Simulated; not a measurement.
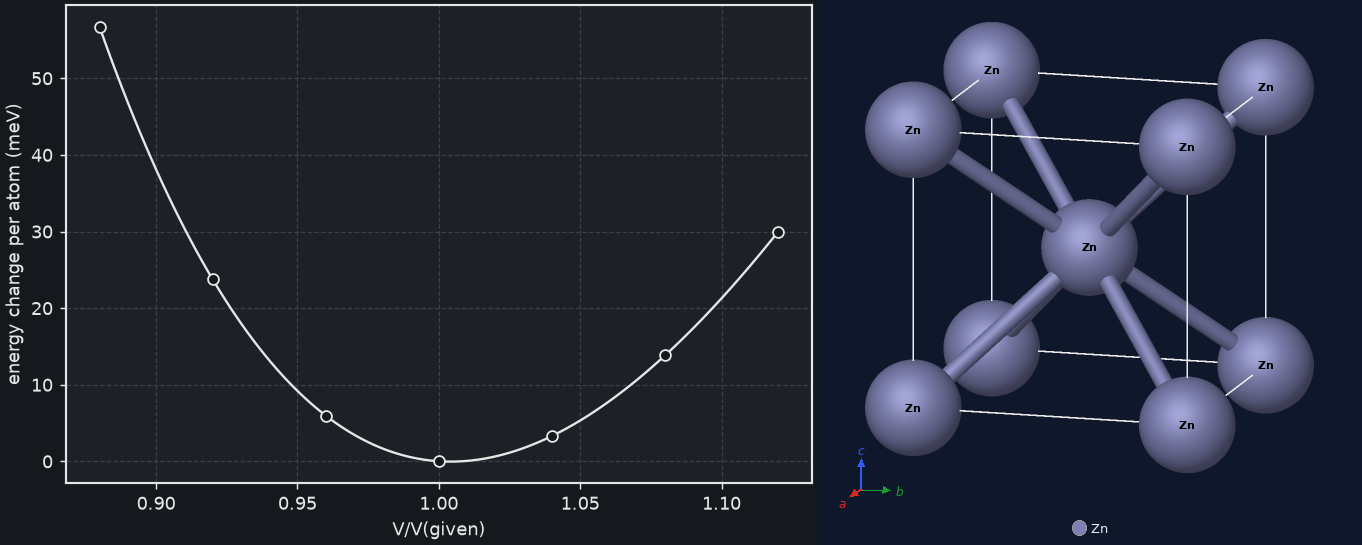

The plot gives the computed energy change per atom against V/V(given) for Zn, space group Im-3m (No. 229). The conventional cell is drawn beside the plot.

Structure:
```
CELL_PARAMETERS angstrom
-1.58387 1.58387 1.58387
1.58387 -1.58387 1.58387
1.58387 1.58387 -1.58387
ATOMIC_POSITIONS crystal
Zn 0.00000 0.00000 0.00000
```

Computed with an electronic-structure code: plane-wave DFT, scalar-relativistic PAW made under PBE with cores redone for the functional, no dispersion; the given relaxed cell is scaled uniformly, energy at zero smearing counts from the unscaled cell, pressure at the given Fermi-Dirac smearing is positive in compression. Level: revPBE, no spin polarisation.

- wave cutoff: 420 eV
- smearing width: 0.1 eV
- k mesh: 16×16×16

V(given) is 15.89 Å³/atom.

From this curve and the settings, what does the calculation give for the pressure at the same points?

The pressure falls from 10.57 GPa at V/V(given) 0.88 to −4.63 GPa at 1.12, and changes sign near 1.00.

| V/V(given) | pressure (GPa) |
| --- | --- |
| 0.88 | 10.57 |
| 0.92 | 6.22 |
| 0.96 | 2.84 |
| 1.00 | 0.20 |
| 1.04 | −1.85 |
| 1.08 | −3.43 |
| 1.12 | −4.63 |

Timing: 7 timed runs behind this (revPBE equation of state) took 0.96 to 1.7 s of wall time each (median 1.1 s), on 2 threads of Arm Neoverse V1. The hosts were shared with other jobs. The program was a development build.
